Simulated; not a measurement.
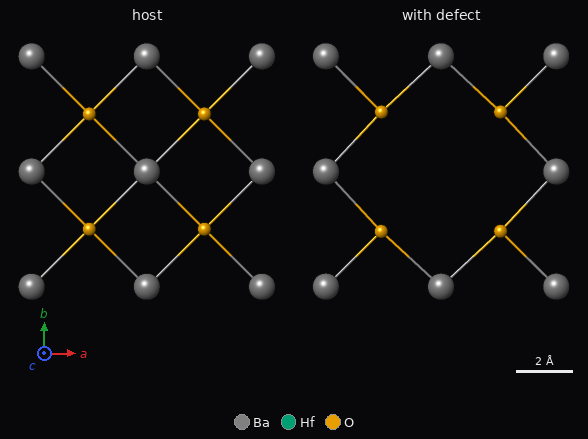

Left: perfect BaHfO3. Right: the same region with one point defect, after relaxing the atoms in a supercell of 40 sites. The picture is a ball-and-stick view of the atoms within 6.0 Å of one point, in a slice 3.4 Å thick across the line of sight, seen along the c axis.

These are results of an electronic-structure code, DFT, PBEsol, PAW, plane waves, not measurements. (plane-wave cutoff 420 eV; k-point mesh 1 × 1 × 1; mesh shifted by (0.25, 0.25, 0.25); no spin polarisation) Fermi-Dirac smearing of 0.01 eV. A uniform background neutralises the charged cell. The axes drawn are those of the host's conventional cell.

### Which defect is it?

A barium atom is taken out (a vacancy).

The charge state of the cell is −2.

### What does the relaxation do around it?

Around the empty Ba site the host had 12 O at 2.94 Å; after relaxation the nearest atoms are 12 O at 3.04 to 3.05 Å, 8 Hf at 3.56 to 3.57 Å. Of the host's atoms, an oxygen atom moves furthest from its site, by 0.11 Å.

Limits of the set-up: the periodic images lie only 8.3 Å apart, so the values are limited by the cell's size; the cell is charged, on a uniform background, and energies carry no finite-size correction.

Cost: the PBEsol relaxation behind this (39 atoms in its input) took 2.6 s (wall time) on one NVIDIA GB200 GPU, with 8 threads of Arm Neoverse V2. Command: `dft run in.yaml --threads 8 --pin off --max-ram 118750MiB --runs-dir r --events-out ev --progress --plain --backend cuda --devices 0, --max-vram 170GiB`. The machine was shared, so the time is rough. The program was a development build.
